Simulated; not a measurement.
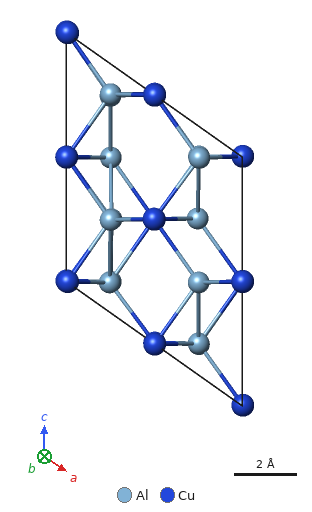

Starting structure of crystalline Al₁₃Cu₈ (a generated structure, set up in P1) (coarse preliminary run). The picture is a ball-and-stick view of the cell of the calculation (origin shifted), seen along the b axis.

Case: 3 of 16 Al atoms taken out at random.

Theory: DFT r2SCAN, scalar-relativistic, plane waves, PAW.

Input
```yaml
crystal:
  lattice:
    - [4.0547150332, -4.0547150332, 5.733975029]
    - [-4.0547150332, -4.0547150332, -5.733975029]
    - [4.0547150332, 4.0547150332, -5.733975029]
  atoms:
    - { symbol: Al, position: [0.7501595757, 0.1255794403, 0.8756401313] }
    - { symbol: Al, position: [0.7502404438, 0.1213103686, 0.3745501445] }
    - { symbol: Al, position: [0.2510307112, 0.1264397666, 0.8749249997] }
    - { symbol: Al, position: [0.2438955415, 0.1198850482, 0.3763029617] }
    - { symbol: Al, position: [0.7438575237, 0.6237105213, 0.8694239312] }
    - { symbol: Al, position: [0.2490398282, 0.6198224633, 0.8774333379] }
    - { symbol: Al, position: [0.2498455846, 0.3763487545, 0.1225195252] }
    - { symbol: Al, position: [0.2532880341, 0.3742405629, 0.6244358952] }
    - { symbol: Al, position: [0.7490333594, 0.3723830331, 0.1232852552] }
    - { symbol: Al, position: [0.7496102505, 0.3721030235, 0.628916688] }
    - { symbol: Al, position: [0.251206551, 0.8719818771, 0.6294185633] }
    - { symbol: Al, position: [0.7539853002, 0.8748436561, 0.1285954576] }
    - { symbol: Al, position: [0.7485660639, 0.8726732073, 0.6214628998] }
    - { symbol: Cu, position: [0.9998618639, 0.2539861762, 0.7494287652] }
    - { symbol: Cu, position: [0.9959331211, 0.2481041944, 0.2503623706] }
    - { symbol: Cu, position: [0.5058494231, 0.2548184093, 0.7533501815] }
    - { symbol: Cu, position: [0.4994419665, 0.2443730392, 0.2501006021] }
    - { symbol: Cu, position: [0.9992465886, 0.7497250051, 0.7539726028] }
    - { symbol: Cu, position: [0.99791264, 0.7477104086, 0.2501177065] }
    - { symbol: Cu, position: [0.5004621854, 0.7495358881, 0.7544942002] }
    - { symbol: Cu, position: [0.4997439452, 0.7511688611, 0.2520093863] }
  symmetry: { detect: false }
basis:
  ecutwfc: 500
kpoints:
  mp_grid: { grid: [2, 2, 2], shift: [0.5, 0.5, 0.5] }
hamiltonian:
  xc: r2scan
scf:
  occupations: { method: gaussian, width: 0.1 }
  lower_state_search: "off"
output:
  forces: true
  stress: true
  eigenvalues: true
relax:
  adjacent_minimum: "off"
  f_tol: 0.04
  max_steps: 50
  cell: { stress_tol: 0.3 }
```

Command:
```bash
dft run input.yaml --threads 4 --pin off --max-ram 9216MiB --backend cpu --events-out ev --progress --plain --runs-dir out
```

Where does the relaxation end?

After 7 accepted moves (8 points after the start) the energy has fallen by 10.7 meV per atom. The largest force component goes from 0.44 to 0.022 eV/Å. The pressure goes from −1.61 to −0.02 GPa. The SCF was repeated once at an unchanged geometry on a basis and grid sized afresh for the cell, which shifted the energy by 0.1 meV per atom at most. Cu19 moves most relative to the cell: 0.28 Å roughly along [2 0 −1]. By element the largest moves are Cu 0.28 Å, Al 0.10 Å. Cell: a 8.109 → 7.891 Å (−2.7 %), b 8.109 → 7.935 Å (−2.2 %), c 8.109 → 7.942 Å (−2.1 %), α 90.0° → 90.4°, β 120.0° → 118.6°, γ 120.0° → 118.7°. Volume −3.4 %. Some distances before and after: Al2–Al10 2.900 → 2.753 Å, Al4–Al11 2.873 → 2.746 Å, Al4–Cu17 2.528 → 2.404 Å, Al6–Cu18 2.514 → 2.402 Å. Among the angles between lasting bonds that change: Al4–Cu19–Al9 179.8° → 166.0°, Al5–Cu19–Al11 179.9° → 166.8°, Al2–Cu21–Al7 178.5° → 165.5°. The space group, which depends on the tolerance, stays P1 (No. 1).

Step by step:

```csv
step,"E − E(0), meV/atom","largest force component, eV/Å","pressure, GPa","volume, Å³/atom",note
0,0.00,0.4365,-1.61,17.956,
1,-6.68,0.2140,-0.48,17.671,
2,-8.56,0.0667,0.13,17.509,
3,-9.05,0.0545,0.06,17.503,
4,-9.85,0.1506,-0.22,17.417,
5,-10.49,0.0575,0.11,17.311,
6,-10.55,0.0606,0.04,17.336,
7,-10.83,0.0221,-0.02,17.351,
8,-10.74,0.0221,-0.02,17.351,"same geometry, new basis"
```

The structure at the end:

```
CELL_PARAMETERS angstrom
4.01270 -4.01283 5.48329
-3.90437 -4.05688 -5.59104
4.06389 3.90450 -5.59609
ATOMIC_POSITIONS crystal
Al 0.75074 0.12541 0.87624
Al 0.76325 0.13092 0.38936
Al 0.24807 0.12125 0.87531
Al 0.25203 0.12318 0.38239
Al 0.73851 0.61106 0.86928
Al 0.24639 0.61794 0.87672
Al 0.26171 0.38429 0.13098
Al 0.25151 0.37852 0.62403
Al 0.74157 0.37663 0.12219
Al 0.74804 0.37900 0.61817
Al 0.24027 0.86907 0.61564
Al 0.74998 0.86472 0.13593
Al 0.75520 0.87725 0.62227
Cu 0.00293 0.25089 0.75427
Cu 0.99824 0.24846 0.24887
Cu 0.49674 0.24552 0.74920
Cu 0.48433 0.22300 0.24300
Cu 0.01020 0.75354 0.76928
Cu 0.02667 0.75327 0.23676
Cu 0.50413 0.75274 0.75515
Cu 0.47170 0.76406 0.24571
```

The end point in the same view:

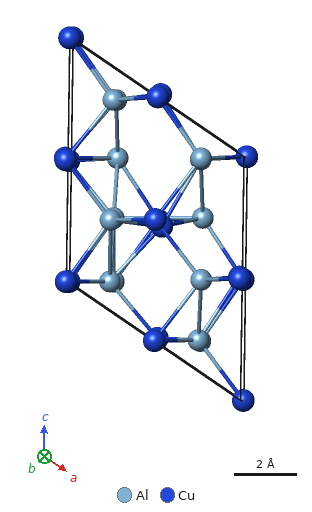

Limits of the set-up: the k-point mesh may be coarse for a cell with partly filled bands.

The r2SCAN cell relaxation behind this (21 atoms in its input) needed 3.3 min on 4 threads of AMD EPYC 7R43 (Zen 3), with a peak memory of 2 GiB. The host was shared with other jobs. The program was a development build.
